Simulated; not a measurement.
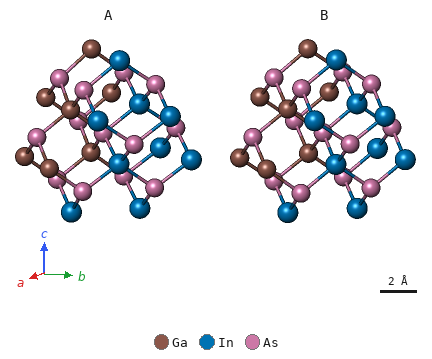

Two geometries of solid Ga₁₂In₂₀As₃₂ (a generated structure, set up in P1), drawn at one scale. One is the start of a relaxation, the other its converged end. A ball-and-stick model of the atoms within 5.8 Å of the atom that moves most (axes of the cell of the calculation), seen slightly off an axis.

The calculation used DFT, PBEsol, PAW, plane waves. Set-up: plane-wave cutoff 420 eV; k-point mesh 1 × 1 × 1; mesh shifted by (0.25, 0.25, 0.25); no spin polarisation; cell relaxed at fixed shape; force threshold 0.03 eV/Å; at most 80 steps.

**Which geometry has the lower energy?**

Structure A is the relaxed one. After 4 geometry steps the energy has fallen by 40.3 meV per atom. The largest force component goes from 1.6 to 0.017 eV/Å. The pressure goes from 0.85 to −0.01 GPa. An As atom moves most relative to the cell: 0.24 Å roughly along −b. By element the largest moves are As 0.24 Å, Ga 0.14 Å, In 0.14 Å. Cell: a = b = c 11.850 → 11.854 Å (0.0 %). Volume +0.1 %. Near-neighbour distances that change, for instance: As–Ga 2.600 → 2.473 Å, As–Ga 2.580 → 2.473 Å, As–In 2.535 → 2.631 Å, As–Ga 2.561 → 2.467 Å. Among the angles between lasting bonds that change: In–As–In 111.4° → 105.1°, As–Ga–As 109.4° → 113.9°, As–In–As 110.8° → 106.4°. Within 0.06 Å the space group is P1 at the start and P-42m at the end; at a tighter tolerance it can be lower. Cost: 6.2 s on 1 × NVIDIA GB200 with 8 threads of Arm Neoverse-V2, peak memory 2.1 GiB.
